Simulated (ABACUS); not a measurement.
# PtS: 7 runs along one coordinate

System: PtS (2 atoms in the cell).
Method: Kohn-Sham DFT of a periodic cell, PBE, PseudoDojo NC SR 0.4.1 PBE standard, no spin polarisation (ABACUS 3.10.1).

The 7 runs differ only in the geometry, by an even scaling of the cell at fixed fractional positions. The structure was built on a prototype by a generator; it need not be a known phase.

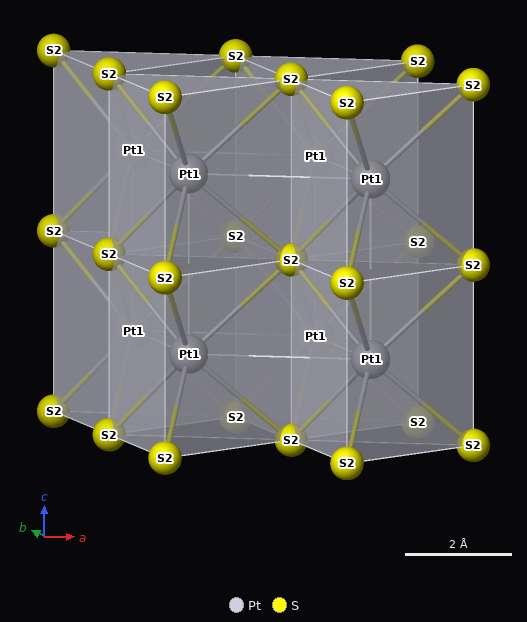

Figure 1. The structure of run 4 (polyhedral view of the cell of the calculation, seen slightly off an axis; polyhedra are completed across the faces of the cell; atoms are numbered from 1 in the order of the input).

**The input of run 4**
```
INPUT_PARAMETERS
suffix              PtS
calculation         scf
basis_type          pw
pseudo_dir          ./
symmetry            1
dft_functional      pbe
ecutwfc             84
pseudo_rcut         7
nspin               1
nbands              16
ks_solver           dav
smearing_method     fd
smearing_sigma      0.00367493
scf_thr             1e-08
scf_nmax            100
mixing_type         broyden
mixing_beta         0.7
cal_force           1
cal_stress          1
kpar                4
```

**File STRU of run 4**
```
ATOMIC_SPECIES
Pt 195.0840 Pt.upf
S 32.0600 S.upf

LATTICE_CONSTANT
1.8897261246

LATTICE_VECTORS
3.5287612800 0.0000000000 0.0000000000
-1.7643806400 3.0559969200 0.0000000000
0.0000000000 0.0000000000 3.4438961800

ATOMIC_POSITIONS
Direct

Pt
0.0
1
0.0000000000 0.0000000000 0.0000000000 1 1 1

S
0.0
1
0.6666666667 0.3333333333 0.5000000000 1 1 1
```

**File KPT of run 4**
```
K_POINTS
0
Gamma
9 9 8 0 0 0
```

Command:
```bash
OMP_NUM_THREADS=1 mpirun -np 4 abacus > log
```

Lattice vectors (Å) and fractional positions of run 4:
```
   3.528761    0.000000    0.000000
  -1.764381    3.055997    0.000000
   0.000000    0.000000    3.443896
Pt  0.000000  0.000000  0.000000
S   0.666667  0.333333  0.500000
```

Run 2 differs from it as follows:
```diff
-3.5287612800 0.0000000000 0.0000000000
--1.7643806400 3.0559969200 0.0000000000
-0.0000000000 0.0000000000 3.4438961800
+3.4810694705 0.0000000000 0.0000000000
+-1.7405347352 3.0146946013 0.0000000000
+0.0000000000 0.0000000000 3.3973513367
```

**Results, with one run withheld**

| run | volume per atom (Å³) | free energy per atom, from the lowest run given (meV) | pressure (GPa) |
| --- | --- | --- | --- |
| 1 | 17.455 | 0.00 | −5.95 |
| 2 | 17.827 | ? | ? |
| 3 | 18.198 | 37.58 | −10.13 |
| 4 | 18.569 | 63.02 | −11.83 |
| 5 | 18.941 | 92.12 | −13.30 |
| 6 | 19.312 | 124.40 | −14.57 |
| 7 | 19.683 | 159.40 | −15.66 |

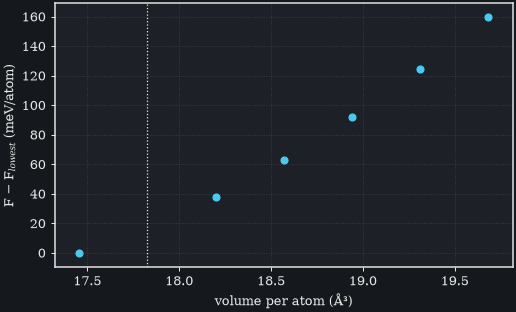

Figure 2. Free energy per atom of the runs given; the dotted line marks run 2.

Estimate the energy of run 2 from the others.

A cubic polynomial in V^(−2/3) (the Birch–Murnaghan form), fitted to the 6 runs given, misses them by at most 0.03 meV per atom. With x = V^(−2/3) − 0.14210 Å⁻², it reads F = 70.449 − 15022 x + 6.2894e+05 x² + 2.5364e+06 x³ (meV per atom). At run 2 it gives 16.40 meV per atom, and the run itself gives 16.37. The slope of the fit gives a pressure −dF/dV of −8.16 GPa there, and the run prints −8.18 GPa. The fit has no minimum inside this range.

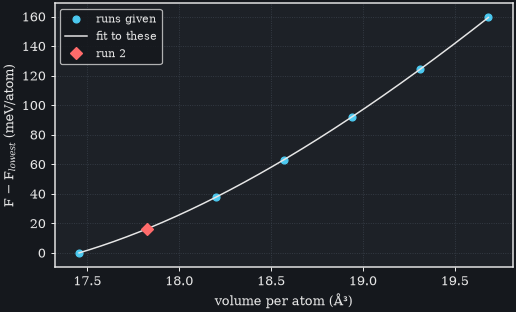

Figure 3. The fit and the withheld run.

**Some lines of the output (run 2)**
```
[...]
                          Volume (Bohr^3) = 240.599
                             Volume (A^3) = 35.653
 E_Fermi        1.0281796398         13.9891016687
 E_Fermi        0.9807638287         13.3439764622
 E_Fermi        0.9984164149         13.5841522196
 E_Fermi        0.9975442059         13.5722852066
 E_Fermi        0.9972052898         13.5676740169
 E_Fermi        0.9972412434         13.5681631908
 E_KS(sigma->0) -283.2044766536      -3853.1945815963
 E_Fermi        0.9972540727         13.5683377430
 final etot is -3853.1987069 eV
 EFERMI = 13.568337743 eV
 TOTAL-PRESSURE: -81.840070 KBAR
 !FINAL_ETOT_IS -3853.1987068948446904 eV
```

Notes: Spin–orbit coupling is left out, which matters for Pt.

Run times: 7 timed runs behind this (PBE equation of state; inputs of 2 atoms) took 29 to 30 s of wall time each (median 30 s), on 4 MPI ranks of Intel Xeon Platinum 8259CL (Skylake/Cascade Lake). The hosts were shared, so the times are rough.
